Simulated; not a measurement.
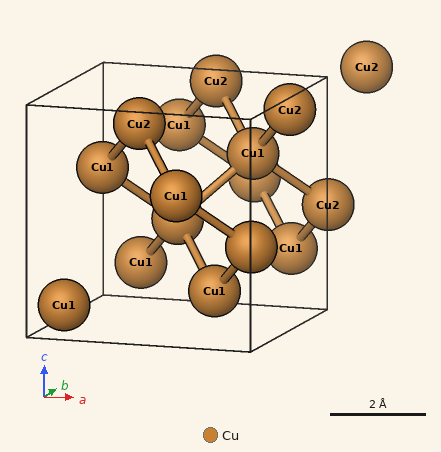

Solid Cu (a generated structure, set up in Fd-3m), before the relaxation. Style: ball-and-stick. Shown: the conventional cell (4 times the calculation's cell), repeated 1 × 2 × 1 with one cell outlined, slightly off an axis. Lengths and directions refer to the drawn axes.

Phase: diamond.

These are results of an electronic-structure code, DFT, PBE, plane waves (420 eV) with PAW, scalar-relativistic, not measurements.

Input
```yaml
crystal:
  lattice:
    - [0.0, 2.5168736955, 2.5168736955]
    - [2.5168736955, 0.0, 2.5168736955]
    - [2.5168736955, 2.5168736955, 0.0]
  atoms:
    - { symbol: Cu, position: [0.125, 0.125, 0.125] }
    - { symbol: Cu, position: [0.875, 0.875, 0.875] }
hamiltonian:
  xc: pbe
  pseudopotentials:
    kind: paw
    paw:
      Cu: "pseudopotentials/Cu.paw"
basis:
  ecutwfc: 420
  fft_grid_basis: typed
kpoints:
  mp_grid: { grid: [11, 11, 11], shift: [0, 0, 0] }
magnetization:
  spin_polarized: false
scf:
  occupations: { method: fermi_dirac, width: 0.1 }
relax:
  max_steps: 60
  f_tol: 0.01
  cell: {}
```

Where does the relaxation end?

Answer. No atom moves by more than 0.005 Å relative to the cell. The drawn cell changes as follows: a = b = c 5.034 → 5.350 Å (+6.3 %); the volume changes by +20.1 %. Near-neighbour distances that change, for instance: Cu1–Cu2 2.180 → 2.317 Å. The space group stays Fd-3m (No. 227). After 5 accepted moves (7 points after the start) the energy has fallen by 0.266 eV per cell of the calculation. All forces vanish by symmetry, so only the cell relaxes. Pressure: 15.93 GPa at the start and 0.03 GPa at the end. The SCF was repeated twice at an unchanged geometry on a basis and grid sized afresh for the cell, which shifted the energy by 4.9 meV per cell of the calculation at most.

The structure at the end:

```
CELL_PARAMETERS angstrom
0.00000 2.67521 2.67521
2.67521 0.00000 2.67521
2.67521 2.67521 0.00000
ATOMIC_POSITIONS crystal
Cu 0.12500 0.12500 0.12500
Cu 0.87500 0.87500 0.87500
```

The end point in the same view:

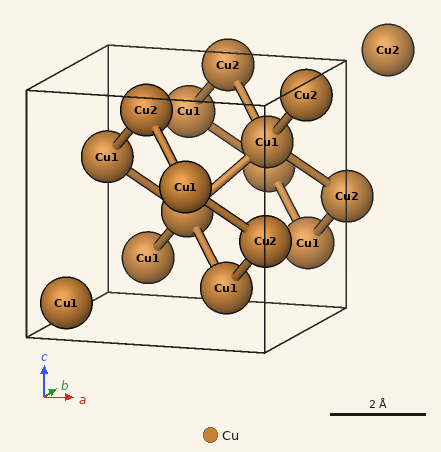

Time and hardware: the PBE relaxation behind this (2 atoms in its input) took 23 s (wall time) on one thread (processor not recorded). The program was a development build.
